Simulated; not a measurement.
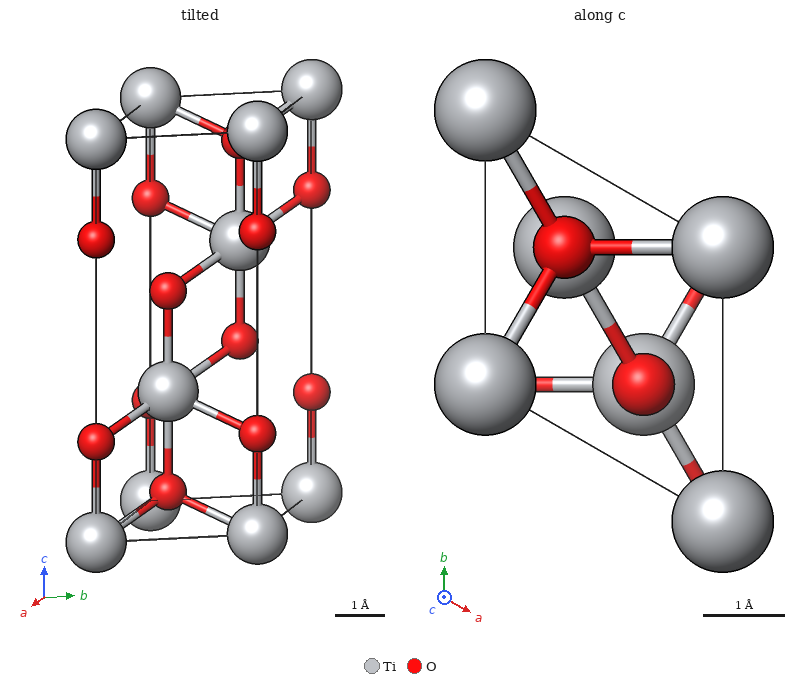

Ball-and-stick drawing of the structure, looking slightly off an axis and along the c axis. One conventional unit cell is framed, with atoms on its boundary repeated.

TiO₂, space group R-3m (No. 166), a = 3.390 Å, b = 3.390 Å, c = 8.638 Å, α = 90.00°, β = 90.00°, γ = 120.00°. Provenance: a structure type filled with these elements by a generator (whether the compound takes this form wasn't checked). The cell was then strained or its atoms displaced on purpose. An electronic-structure calculation with the program was run on it.

This one geometry was computed with an electronic-structure code (DFT, plane waves, PAW) at three levels of theory: r2SCAN, PBE and HSE06. It was relaxed with r2SCAN and then strained.

**Which level gives the highest pressure at this volume, and what does that say about its equilibrium volume?**

Highest: PBE (-3.9 GPa), which points to the largest equilibrium volume. Lowest, with the smallest volume: HSE06 (-13.6 GPa). Levels within 0.5 GPa of each other can't be told apart.

**How does the band gap change with the level of theory?**

PBE: a gap of 1.12 eV, indirect; r2SCAN: a gap of 1.47 eV, indirect; HSE06: a gap of 2.58 eV, indirect.

**Collect the results in a table.**

| level | cutoff (eV) | k-mesh of the run's cell | gap (eV) | pressure (GPa) |
| --- | --- | --- | --- | --- |
| r2SCAN | 500 | 10×10×10 | 1.47 | -9.8 |
| PBE | 420 | 10×10×10 | 1.12 | -3.9 |
| HSE06 | 420 | 6×6×6 | 2.58 | -13.6 |

Gaps are taken on the k-mesh, the band path or extra points of each run.

Wall time of the runs with 3 atoms in the input: PBE single point, 1.1 s; r2SCAN single point, 2.5 s; HSE06 single point, 23 s. They ran on 4 threads (processor not recorded). Launch command: `dft run input.yaml --threads 4 --pin off --max-ram 3686MiB --backend cpu --events-out ev --progress --plain --runs-dir out`. This isn't a like-for-like benchmark. The program was a development build.
